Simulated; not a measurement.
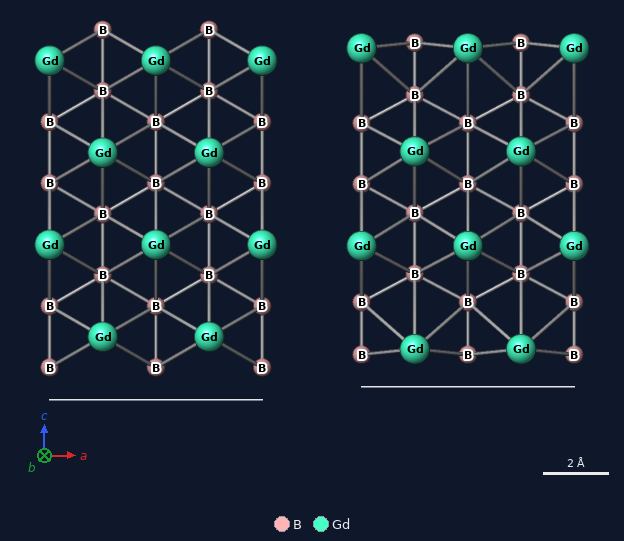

Two geometries of a slab of composition GdB2 (cut from the P6/mmm phase), drawn at one scale. One is the start of a relaxation, the other its converged end. The picture is a ball-and-stick view of the 2 × 1 repeat of the cell, outlined in the plane, without the vacuum, seen along the b axis.

Computed with an electronic-structure code, DFT PBE+U, scalar-relativistic, plane waves, PAW. Settings: plane-wave cutoff 420 eV; k-point mesh 8 × 7 × 1; occupations gaussian; smearing width 0.1 eV; U Gd 6.0 eV; collinear spin; dipole correction; atoms relaxed in a fixed cell; force threshold 0.02 eV/Å; at most 60 steps.

**Which geometry has the lower energy?**

The right one is the relaxed one. The slab is the (1 0 0) face of GdB2. Over 6 geometry steps the energy falls by 1.857 eV per cell of the calculation. The largest force component goes from 2.4 to 0.006 eV/Å. The largest moves relative to the layer's centre, 0.40 Å, are those of B atoms. By element the largest moves are B 0.40 Å, Gd 0.38 Å. The lattice vectors keep their values. Near-neighbour distances that change, for instance: B–Gd 2.751 → 3.062 Å, Gd–Gd 3.309 → 3.611 Å, B–B 1.910 → 1.632 Å, B–Gd 2.751 → 2.963 Å. Bond angles that change, for instance: Gd–B–Gd 139.4° → 172.3°, Gd–B–B 69.7° → 86.1°, Gd–B–Gd 92.0° → 99.9°.

Time and hardware: the PBE+U relaxation behind this (12 atoms in its input) needed 5 min of wall time on 4 threads of Arm Neoverse V2, with a peak memory of 1.5 GiB. The command was `dft run input.yaml --threads 4 --pin off --max-ram 10240MiB --backend cpu --events-out ev --progress --plain --runs-dir out`. The host was shared, and the program was a development build.
